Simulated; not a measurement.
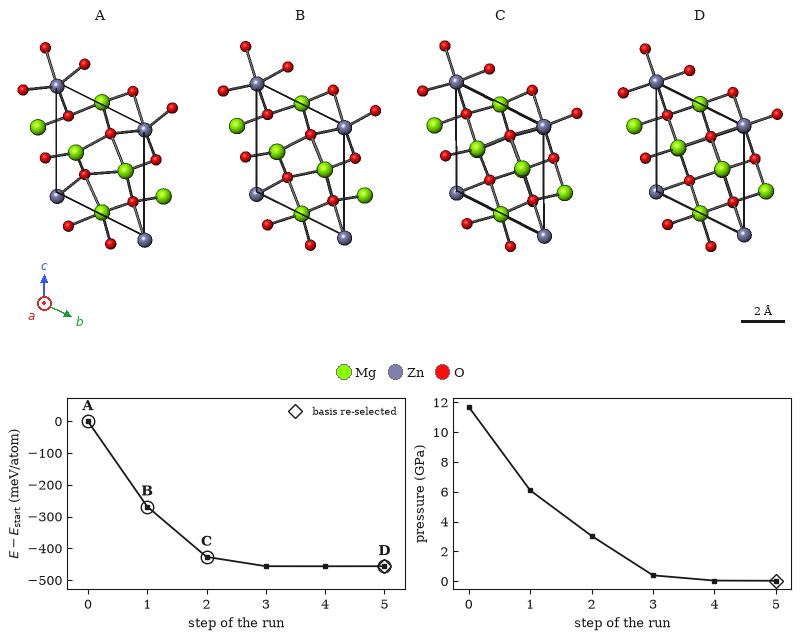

Frames of a relaxation of a crystal of Mg3ZnO4 (a generated structure, set up in P1) (coarse preliminary run), marked on the history of the run. Style: ball-and-stick. Shown: the cell of the calculation, along the a axis.

The calculation used an electronic-structure code, DFT PBE, scalar-relativistic, plane waves, PAW.

Input file:
```yaml
crystal:
  lattice:
    - [4.6071643664, 0.0037964872, -0.0378154824]
    - [0.0037964872, 4.613842587, -0.0065184882]
    - [-2.3433011834, -2.3153389345, 4.6611607396]
  atoms:
    - { symbol: Mg, position: [0.5298838574, 0.5205425613, 0.020947672] }
    - { symbol: Mg, position: [0.7632776029, 0.2236562264, 0.4461213844] }
    - { symbol: Mg, position: [0.2449739606, 0.7904974814, 0.5036531059] }
    - { symbol: Zn, position: [-0.05544101, 0.0096308114, -0.0366590016] }
    - { symbol: O, position: [0.1611579446, 0.6199258462, 0.775054288] }
    - { symbol: O, position: [0.8643198926, 0.8745326251, 0.258978843] }
    - { symbol: O, position: [0.5616649984, 0.1379588881, 0.74391075] }
    - { symbol: O, position: [0.4301627533, 0.3232555601, 0.2879929585] }
basis:
  ecutwfc: 420
kpoints:
  mp_grid: { grid: [4, 4, 4] }
hamiltonian:
  xc: pbe
scf:
  occupations: { method: gaussian, width: 0.1 }
  lower_state_search: "off"
output:
  forces: true
  stress: true
  eigenvalues: true
relax:
  adjacent_minimum: "off"
  f_tol: 0.025
  max_steps: 60
  cell: { stress_tol: 0.25 }
```

Run as
```bash
dft run input.yaml --threads 4 --pin off --max-ram 8192MiB --backend cpu --events-out ev --progress --plain --runs-dir out
```

**What happens along the run?**

The energy falls by 456 meV per atom in 4 accepted moves (5 points after the start). Largest force component: 6.9 eV/Å at the start, 0.0022 eV/Å at the end. Pressure: 11.71 GPa at the start and 0.03 GPa at the end. The SCF was repeated once at an unchanged geometry on a basis and grid sized afresh for the cell, which shifted the energy by 0.2 meV per atom at most. O8 moves most relative to the cell: 0.41 Å along [−3 3 −2]. By element the largest moves are O 0.41 Å, Mg 0.31 Å, Zn 0.27 Å. Cell: a 4.607 → 4.597 Å (−0.2 %), b 4.614 → 4.612 Å (0.0 %), c 5.708 → 5.653 Å (−1.0 %), β 114.7° → 114.0°, γ 89.9° → 90.0°. Volume −0.7 %. Among the contacts that change: Mg2–O7 2.403 → 1.990 Å, Mg2–O8 1.600 → 1.989 Å, Mg3–O8 2.367 → 1.990 Å, Mg2–O6 1.722 → 1.990 Å. New near contacts form, among them: Mg2–O7 (2.40 → 1.99 Å). Bond angles that change, for instance: Mg2–O8–Zn4 129.0° → 108.9°, O5–Zn4–O8 91.7° → 109.7°, Mg1–O8–Mg3 92.2° → 109.9°. Within 0.06 Å the space group is P1 at the start and I-42m at the end; at a tighter tolerance it can be lower. The run took 6.5 s on 4 threads of AMD EPYC 9R45 96-Core Processor (Zen 5), on a shared host, peak memory 0.53 GiB. Energy changes below include the shifts from bases selected anew. From step 0 to 1: O8 moves most (0.20 Å), volume −0.6 %, energy −268 meV per atom. From step 1 to 2: Mg2 moves most (0.19 Å), volume −2.0 %, energy −158 meV per atom. From step 2 to 5: Mg2 moves most (0.09 Å), volume +1.9 %, energy −29.4 meV per atom.
